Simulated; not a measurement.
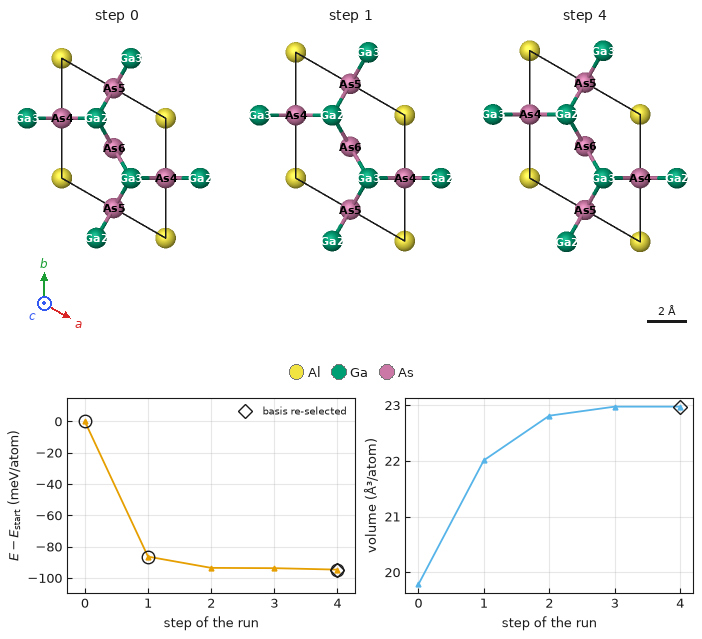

Frames of a relaxation of solid AlGa$_{2}$As$_{3}$ (a generated structure, set up in P6/mmm) (coarse preliminary run), marked on the history of the run. A ball-and-stick model of the cell of the calculation, seen along the c axis.

These are results of an electronic-structure code, DFT PBE, scalar-relativistic, plane waves, PAW, not measurements. Settings: plane-wave cutoff 420 eV; k-point mesh 3 × 3 × 6; occupations gaussian; smearing width 0.1 eV; no spin polarisation; cell and atoms relaxed; force threshold 0.04 eV/Å; at most 70 steps.

Question: What happens along the run?

Answer: No atom moves by more than 0.005 Å relative to the cell. The volume changes by +16.1 %, with a = b 6.199 → 6.591 Å (+6.3 %), c 3.567 → 3.664 Å (+2.7 %). Some distances before and after: As–Ga 2.526 → 2.641 Å. The space group stays P6/mmm (No. 191). After 3 accepted moves (4 points after the start) the energy has fallen by 94.6 meV per atom. All forces vanish by symmetry, so only the cell relaxes. Pressure: 10.49 GPa at the start and 0.06 GPa at the end. The SCF was repeated once at an unchanged geometry on a basis and grid sized afresh for the cell, which shifted the energy by 0.9 meV per atom at most. The run took 43 s on 1 thread of AMD EPYC (Zen 3) (shared host), peak memory 0.45 GiB. Energy changes below include the shifts from bases selected anew. From step 0 to 1: volume +11.3 %, energy −86.3 meV per atom. From step 1 to 4: volume +4.4 %, energy −8.3 meV per atom.
